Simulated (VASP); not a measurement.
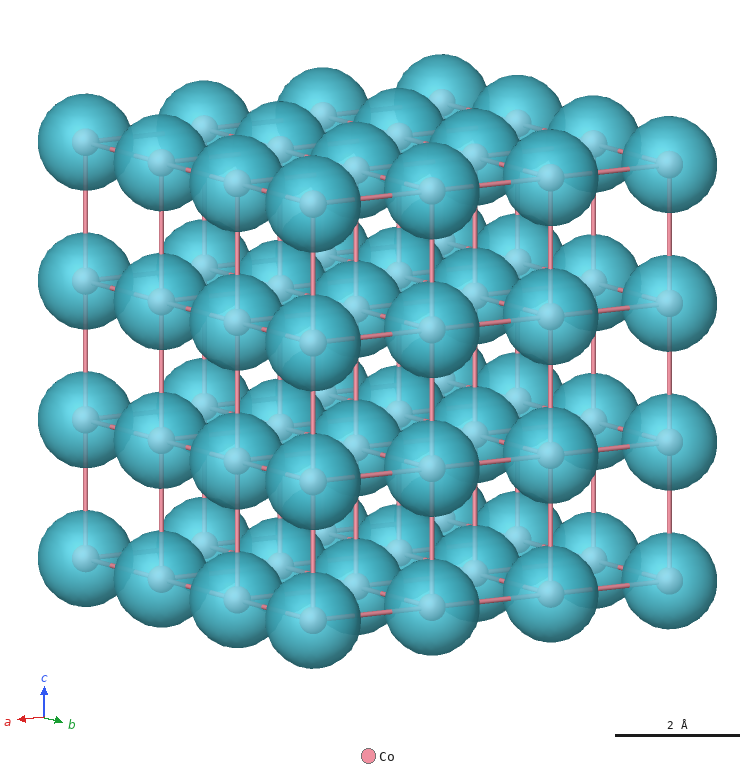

Figure 1: Co. Isosurface of the valence pseudo-density at 1 e/Å³ (cyan), seen at an oblique angle. Sticks mark near contacts.

Space group Pm-3m; a generated structure, not necessarily the stable one.

All numbers below come from VASP 6.6.1, Kohn-Sham DFT of a periodic cell, PBE, VASP PAW PBE potentials, recommended.

The density is the valence pseudo-density of a PAW calculation; it isn't the true density close to the nuclei.

What does this surface tell about the bonding?

At this value the density breaks into separate islands; it holds about 65 % of the electrons treated as valence. It bridges none of the near contacts. It is pinched off along the shortest Co–Co (2.29 Å) contacts. On the grid the lowest density along these lines, outside the cores, is 0.43 e/Å³ (Co–Co, 2.29 Å).

Cost: the PBE single point behind this took 5.4 s of wall time on one MPI rank of Intel Xeon 6975P-C (Granite Rapids). Launch command: `mpirun -np 1 vasp_std > vasp.out`. The host was shared, so the time is rough.
